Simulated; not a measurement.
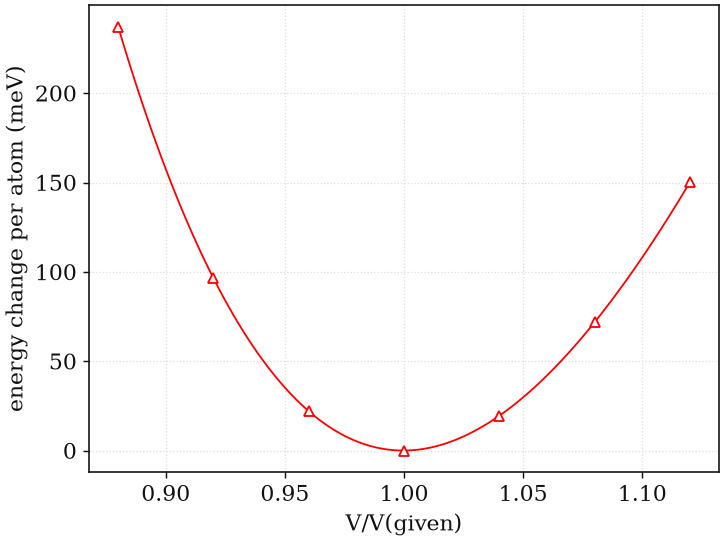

Plotted: energy change per atom against V/V(given).

Computed with an electronic-structure code: plane-wave DFT, scalar-relativistic PAW made under PBE with cores redone for the functional, no dispersion; the given relaxed cell is scaled uniformly, energy at zero smearing counts from the unscaled cell, pressure at the given Fermi-Dirac smearing is positive in compression. Level: PBE, spin-polarised.

Question: For which of these solids was it computed?
A. Ru, P6/mmm (No. 191), 14.1 Å³/atom
B. Ti, P6/mmm (No. 191), 17.1 Å³/atom
C. La, Pm-3m (No. 221), 36.7 Å³/atom

Answer: A, Ru: energy change per atom from 0 meV to 237 meV, V0 14.1 Å³/atom, B0 294 GPa. The others give: Ti, energy change per atom from 0 meV to 105 meV, V0 17.14 Å³/atom, B0 112 GPa; La, energy change per atom from 0.00 meV to 46.18 meV, V0 36.57 Å³/atom, B0 23.3 GPa.

Timing: 21 timed runs behind this (PBE equation of state) needed 2.9 to 23 s of wall time each (median 16 s), on 2 threads of Arm Neoverse V1. The hosts were shared with other jobs. The program was a development build.
